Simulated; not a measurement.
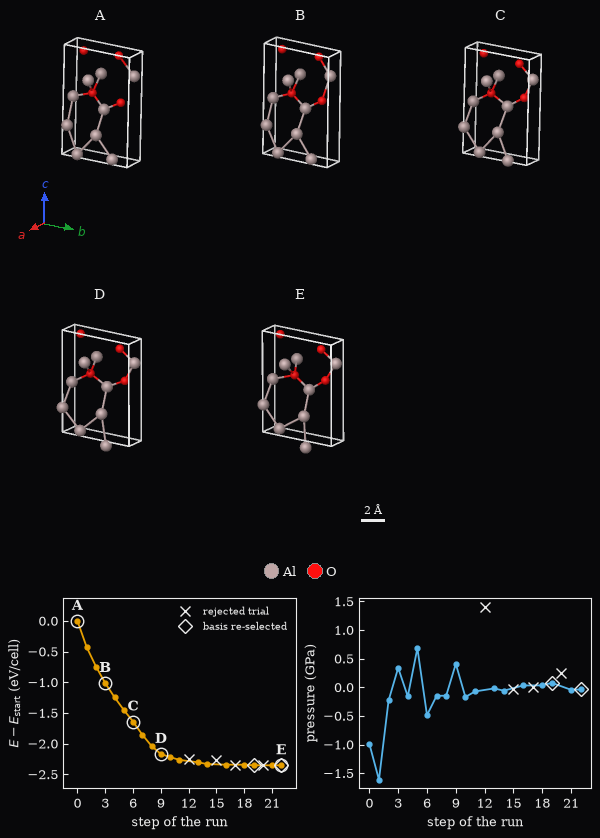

Frames of a relaxation of crystalline Al₂O (a generated structure, set up in P1) (coarse preliminary run), marked on the history of the run. Style: ball-and-stick. Shown: the cell of the calculation, slightly off an axis.

Method: DFT PBE, scalar-relativistic, plane waves, PAW. Set-up: plane-wave cutoff 420 eV; k-point mesh 6 × 4 × 2; occupations gaussian; smearing width 0.1 eV; no spin polarisation; cell and atoms relaxed; force threshold 0.04 eV/Å; at most 70 steps.

What happens along the run?

The atom that moves furthest relative to the cell is an Al atom (1.28 Å along [0 −3 −2]). Largest moves by element: Al 1.28 Å, O 0.62 Å. The drawn cell changes as follows: a 3.109 → 3.043 Å (−2.1 %), b 6.236 → 6.608 Å (+6.0 %), c 9.908 → 9.164 Å (−7.5 %), α 97.1° → 98.0°, β 93.6° → 90.0°, γ 91.7° → 90.2°; the volume changes by −4.0 %. Some distances before and after: Al–Al 2.785 → 3.716 Å, Al–O 2.657 → 1.883 Å, Al–O 2.357 → 1.852 Å, Al–O 2.301 → 1.963 Å. New near contacts form: Al–O (2.66 → 1.88 Å). Near contacts open: Al–Al (2.79 → 3.72 Å). Among the angles between lasting bonds that change: Al–Al–Al 64.2° → 98.0°, Al–O–Al 95.3° → 122.5°, Al–O–Al 138.1° → 113.4°. The space group, which depends on the tolerance, stays P1 (No. 1). After 16 accepted moves (22 points after the start) the energy has fallen by 2.353 eV per cell of the calculation. Largest force component: 0.91 eV/Å at the start, 0.026 eV/Å at the end. Pressure: −0.99 GPa at the start and −0.04 GPa at the end. The line search rejected the trial steps at points 12, 15, 17, 20 of the run, counted from 0. The SCF was repeated twice at an unchanged geometry on a basis and grid sized afresh for the cell, which shifted the energy by 9.0 meV per cell of the calculation at most. Energy changes below include the shifts from bases selected anew. From step 0 to 3: an Al atom moves most (0.56 Å), volume −2.9 %, energy −1.013 eV per cell of the calculation. From step 3 to 6: an Al atom moves most (0.41 Å), volume −2.5 %, energy −0.627 eV per cell of the calculation. From step 6 to 9: an Al atom moves most (0.55 Å), volume +0.4 %, energy −0.527 eV per cell of the calculation. From step 9 to 22: an O atom moves most (0.33 Å), volume +1.1 %, energy −0.185 eV per cell of the calculation.

Timing: the PBE cell relaxation behind this (12 atoms in its input) took 7.7 min on one thread of Arm Neoverse V1, with a peak memory of 0.44 GiB. Launch command: `dft run input.yaml --threads 1 --pin off --max-ram 2560MiB --backend cpu --events-out ev --progress --plain --runs-dir out`. The host was shared, and the program was a development build.
